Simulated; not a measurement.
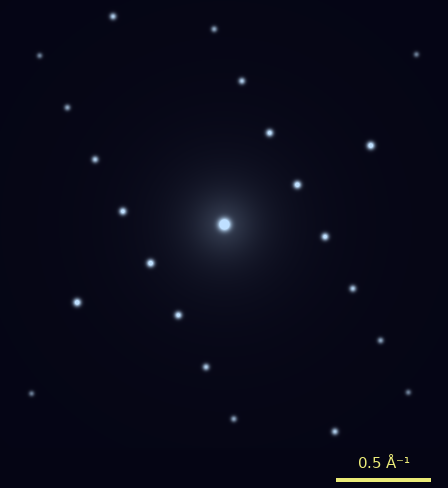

Computed electron diffraction pattern, 80 kV, single scattering only, B = 0.3 Å².

It belongs to Cu, space group Pm-3n (No. 223), a = 4.471 Å. Structure: the geometry relaxed with DFT, LDA (PW92), plane waves (420 eV) with PAW, scalar-relativistic; the starting structure was generated, so it need not be a known form of this composition.

Measure the pattern against the scale bar and name the zone.

Answer. The spots form a rectangular net whose two shortest vectors correspond to d = 3.16 Å and 2.24 Å, 90.0° apart. They index as 1 -1 0 (itself too weak to see) and 0 0 2, so the zone axis is ±[110] (or an equivalent direction of <110>).

Which reflections of this zone are missing, and why?

Answer. A glide plane extinguishes reflections such as 1 -1 -1, 1 -1 1, 2 -2 -1; a screw axis and a glide plane both extinguish reflections such as 0 0 1, 0 0 3, 0 0 5; reflections such as 1 -1 0, 2 -2 0, 1 -1 -4 are allowed by the space group alone, but for these atoms absent or too weak to see.

List the strongest reflections.

Answer. Strongest reflections with d > 0.89 Å, one of each family (|F|² from tabulated Gaussian fits of the electron scattering factors, times a small damping for the curvature of the Ewald sphere):

```csv
hkl,d (Å),I (strongest = 100)
0 0 4,1.118,100
0 0 2,2.235,93
1 -1 2,1.825,68
2 -2 2,1.291,35
3 -3 2,0.953,16
```

The run behind this (8 atoms in its input) took 32 s (wall time) on 2 threads (processor not recorded). The program was a development build.
